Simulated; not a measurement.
**FePt2: density, localisation and related maps**

```
Fe Pt
1.0
     2.75624    0.00000    0.00000
     0.00000    2.75624    0.00000
     0.00000    0.00000   11.50920
Fe Pt
2 4
Direct
  0.50000 0.50000 0.00000
  0.00000 0.00000 0.50000
  0.50000 0.50000 0.34257
  0.00000 0.00000 0.84257
  0.00000 0.00000 0.15743
  0.50000 0.50000 0.65743
```

Space group I4/mmm; a structure generated by program, which may or may not match a known phase; spin-polarised.

The calculation used DFT PBE, scalar-relativistic, plane waves, PAW.

In a PAW calculation such maps are meaningful between the atoms, not at the nuclei.

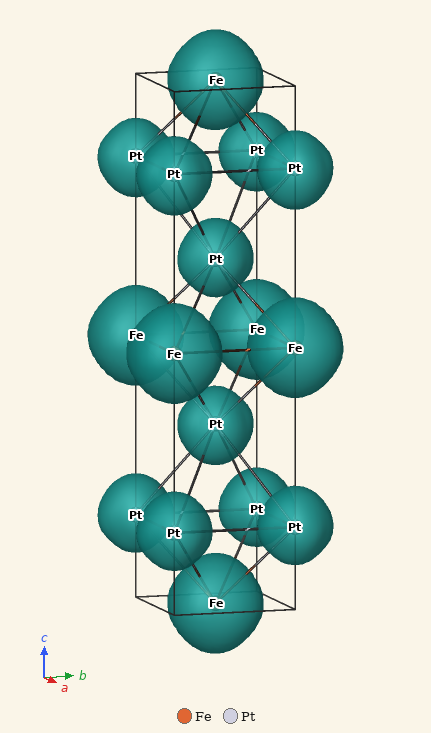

Figure 1. Isosurfaces of the spin density (up minus down) at +0.06 (teal) and −0.06 e/Å³ (pink), seen slightly off an axis. Sticks mark near contacts.

Q: Which atoms carry the moments, and with what signs?

A: The largest spin moments sit on Fe: +3.1 μB (×2) in one cell of 6 atoms, with smaller moments on other sites: Pt (up to +0.32 μB): parallel moments (a ferromagnetic arrangement) in this solution. The cell of the calculation (3 atoms) carries 3.6 μB of net spin moment. Only one sign reaches the isovalue.

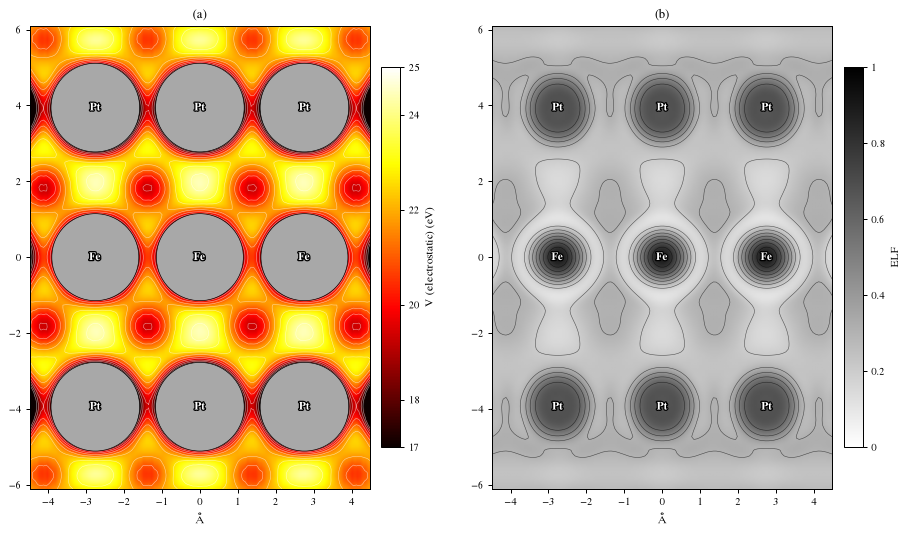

Figure 2. (a) electrostatic potential (local pseudopotential plus Hartree) felt by an electron; (b) electron localisation function on the (010) plane of the conventional cell. Grey discs cover the atomic cores in the potential map.

Q: Read the bonding off the picture.

A: Atoms in the plane: Fe and Pt. Fe–Fe (2.76 Å): the ELF is about 0.25 at the midpoint: no localised pair shows between them. Pt–Pt (2.76 Å): the ELF is about 0.30 at the midpoint: no localised pair shows between them. The features right at Fe and Pt lie inside the PAW spheres, where the map follows smoothed inner orbitals and isn't to be read closely. Outside the cores the potential energy rises away from the atoms and is highest about 1.9 Å from the nearest atoms; its zero is arbitrary.

Q: Metal or insulator at this level of theory?

A: It is metallic or semimetallic at this level of theory: no gap opens.

The PBE cell relaxation behind this (3 atoms in its input) took 12 min of wall time on 4 threads of Intel Xeon at 2.5 GHz (Skylake/Cascade Lake), with a peak memory of 2.3 GiB. The command was `dft run input.yaml --threads 4 --pin off --max-ram 8192MiB --backend cpu --events-out ev --progress --plain --runs-dir out`. The host was shared, so the time is rough. The program was a development build.
